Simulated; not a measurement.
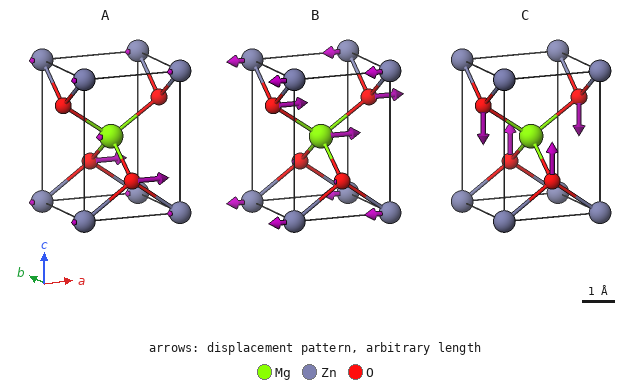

Modes of solid MgZnO$_{2}$ (a generated structure), space group P-4m2 (No. 115), at the zone centre (one member of each degenerate set). Displacements are drawn as purple arrows; their common scale and sign are arbitrary. A ball-and-stick model of the cell of the calculation, seen slightly off an axis.

Method: DFT PBE, scalar-relativistic, plane waves, PAW.

Frequencies are those without the non-analytic (LO–TO) term.

> Give the symmetry species and the selection rules of each.

A is E, infrared- and Raman-active by symmetry (392 cm⁻¹). B is E, infrared- and Raman-active by symmetry (180 cm⁻¹). C is A₁, Raman-active by symmetry (510 cm⁻¹).

The PBE phonon run behind this took 10 min (wall time) on one thread of Intel Xeon at 2.7 GHz, with a peak memory of 1.1 GiB. The host was shared, so the time is rough. The program was a development build.
